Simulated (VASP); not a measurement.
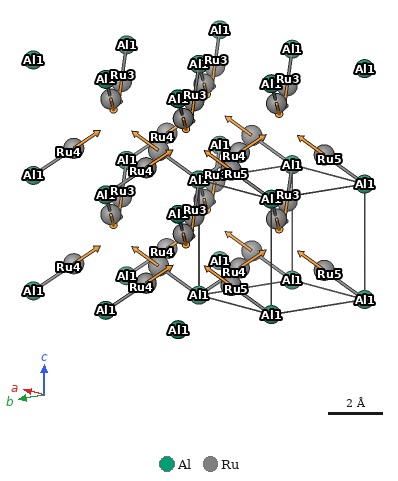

A relaxation of solid AlRu4 (a generated structure, set up in P-43m). The starting structure is drawn; orange arrows show the displacements (the part carried along by the change of the cell is left out), 3 times their true length.

The picture is a ball-and-stick view of the cell of the calculation, repeated 2 × 2 × 2 with one cell outlined, seen from a free direction.

The run lets cell and atoms move.

The calculation used Kohn-Sham DFT of a periodic cell, PBE, VASP PAW PBE potentials, recommended in VASP 6.6.1.

The input:
```
ALGO = Fast
EDIFF = 1E-6
EDIFFG = -0.02
ENCUT = 600
GGA = PE
IBRION = 2
ISIF = 3
ISMEAR = 1
LASPH = True
LCHARG = False
LREAL = False
LWAVE = False
NELM = 80
NSW = 60
PREC = Accurate
SIGMA = 0.2
```

Launched with:
```bash
cat potpaw_PBE.64/Al/POTCAR potpaw_PBE.64/Ru_pv/POTCAR > POTCAR
mpirun -np 1 vasp_std > vasp.out
```

### Atoms of which element are displaced furthest, and by how much?

Ruthenium: up to 0.42 Å, against 0.00 Å for aluminium.

### Describe the change and its energy.

The largest moves relative to the cell, 0.42 Å, are those of Ru atoms. Al stays in place. The volume changes by −2.4 %, with a = b = c 4.393 → 4.358 Å (−0.8 %). Some distances before and after: Ru–Ru 3.184 → 2.469 Å, Al–Ru 1.855 → 2.262 Å. New near contacts form: Ru–Ru (3.18 → 2.47 Å). The space group stays P-43m (No. 215). Over 13 geometry steps the energy falls by 11.517 eV per cell of the calculation. The largest force component goes from 7.8 to 0.0037 eV/Å. The pressure goes from 30.94 to −0.05 GPa.

Cost: the PBE cell relaxation behind this (5 atoms in its input) took 21 min (wall time) on one MPI rank of Intel Xeon Platinum 8259CL (Skylake/Cascade Lake). The host was shared with other jobs.
